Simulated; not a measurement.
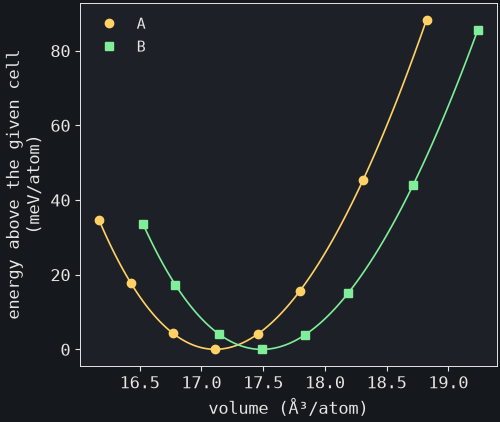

The figure compares two calculations of the energy against volume, each curve from its own zero. The first is for ZrRu, space group Pm-3m (No. 221) (cell built by us, not taken from a database).

The cell holds 2 atoms.

Computed with an electronic-structure code: plane-wave density functional theory, PAW datasets, Gaussian smearing 0.05 eV: equation of state, the given cell scaled in volume with shape and atoms relaxed at each volume (as far as symmetry leaves them free); third-order Birch-Murnaghan fit. Level: PBE, no spin polarisation.

PAW set soft_2; wave cutoff 420 eV; k mesh 10×10×10.

In the second, Zr is replaced by Hf on all its sites, which gives HfRu in the same structure.

Question: Which of A and B is the second calculation, and what did the change do?

Answer: A. The equilibrium volume falls from 17.49 to 17.11 Å³/atom (−2.2 %) and the bulk modulus rises from 185 to 195 GPa (+5.4 %).

V0 and the bulk modulus come from third-order Birch–Murnaghan fits.

Cost: 16 of the runs behind this (PBE single point; inputs of 2 atoms) needed 1 to 12 s of wall time each (median 1.9 s), on 2 threads of Arm Neoverse V1. The hosts were shared, and the program was a development build.
